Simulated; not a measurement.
Consider Cu₂O.

```
O Cu
1.0
     2.62294    0.00000   -2.62294
    -2.62294    2.62294    0.00000
     4.75124    4.75124    4.75124
O Cu
3 6
Cartesian
  0.0000 0.0000 0.0000
  2.4581 2.4580 -0.1649
  2.2932 4.9161 2.2932
  1.2073 1.2073 1.2073
  3.6654 3.6654 1.0424
  3.5005 6.1234 3.5005
  1.2508 1.2507 -1.3722
  1.0858 3.7088 1.0859
  3.5439 3.5439 3.5439
```

Space group R-3m; started from the antifluorite prototype, which need not be the ambient phase; changed on purpose from its base cell (epitaxial 111 strain +3.0%); computed without spin polarisation; PAW files of the earlier set (soft_1).

These are results of DFT, r2SCAN, plane waves, PAW, not measurements.

> What will maps of the valence pseudo-density and electron localisation function show?

Cu–O (2.09 Å): ρ is about 0.45 e/Å³ halfway; the ELF peaks at about 0.80 in the valence shell of O, 0.6 Å from its nucleus, and is about 0.15 at the midpoint; no localised pair shows between them.

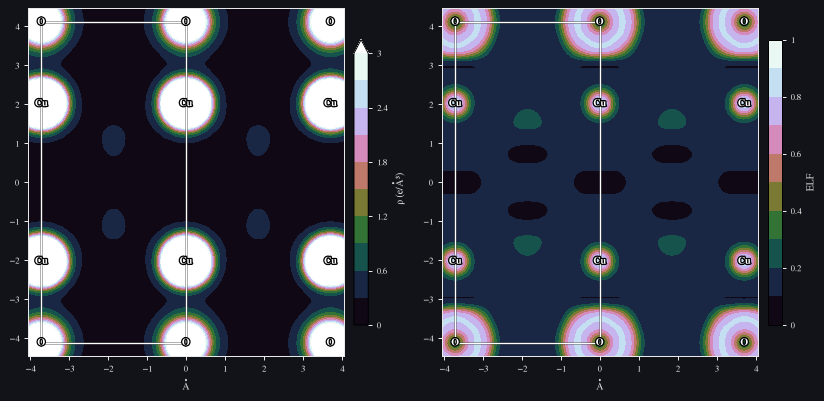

Computed valence pseudo-density and electron localisation function on the (100) plane of the conventional cell, in this order. 

In a PAW calculation such maps are meaningful between the atoms, not at the nuclei.

Timing: the r2SCAN single point behind this (3 atoms in its input) took 6.8 s of wall time on 4 threads of AMD EPYC (Zen 3), with a peak memory of 0.49 GiB. Launch command: `dft run input.yaml --threads 4 --pin off --max-ram 4608MiB --backend cpu --events-out ev --progress --plain --runs-dir out`. The host was shared with other jobs. The program was a development build.
